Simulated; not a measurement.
Be

```cif
data_structure
_symmetry_space_group_name_H-M 'P 1'
_symmetry_Int_Tables_number 1
_cell_length_a 2.1354
_cell_length_b 2.1361
_cell_length_c 3.3635
_cell_angle_alpha 89.993
_cell_angle_beta 90.014
_cell_angle_gamma 119.989
_cell_volume 13.29
loop_
_atom_site_label
_atom_site_type_symbol
_atom_site_fract_x
_atom_site_fract_y
_atom_site_fract_z
_atom_site_occupancy
Be1 Be 0.33321 0.66679 0.75000 1
Be2 Be 0.66642 0.33321 0.25000 1
```

Space group P6₃/mmc (the run itself found C2/c); set up as Be, beta-Sn type; a generated structure, not necessarily the stable one; changed on purpose from its base cell (volume × 0.88); computed pressure about 21 GPa in this cell.

Theory: DFT, LDA (PW92), plane waves (420 eV) with PAW, scalar-relativistic.

Question: What can the converged valence pseudo-density and electron localisation function tell about the bonding?

Answer: Be–Be (2.09 Å): ρ is about 0.33 e/Å³ halfway; the ELF peaks at about 0.65 between the atoms.
The ELF has a maximum of about 0.80 in the space between the atoms, on no atom or two-centre bond.

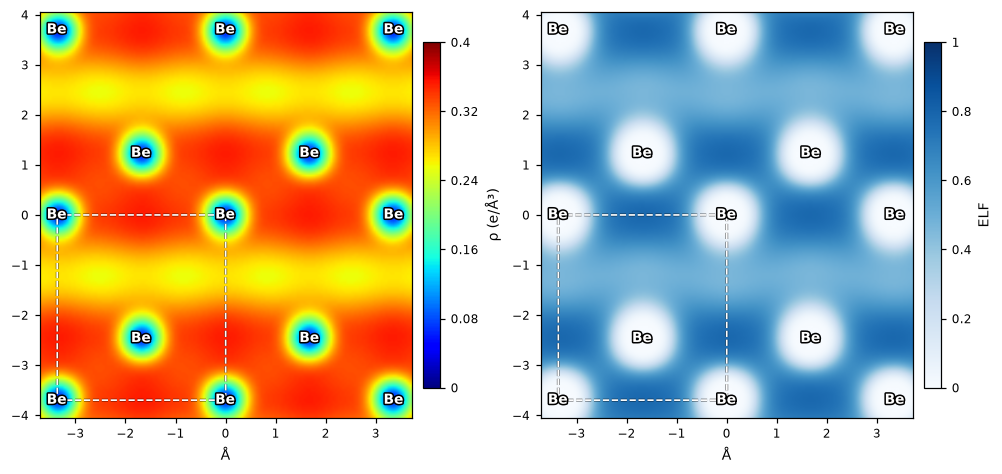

Computed valence pseudo-density and electron localisation function on the (110) plane of the conventional cell, in this order. 

Run time: the run behind this (2 atoms in its input) took 18 s of wall time on 2 threads (processor not recorded). The program was a development build.
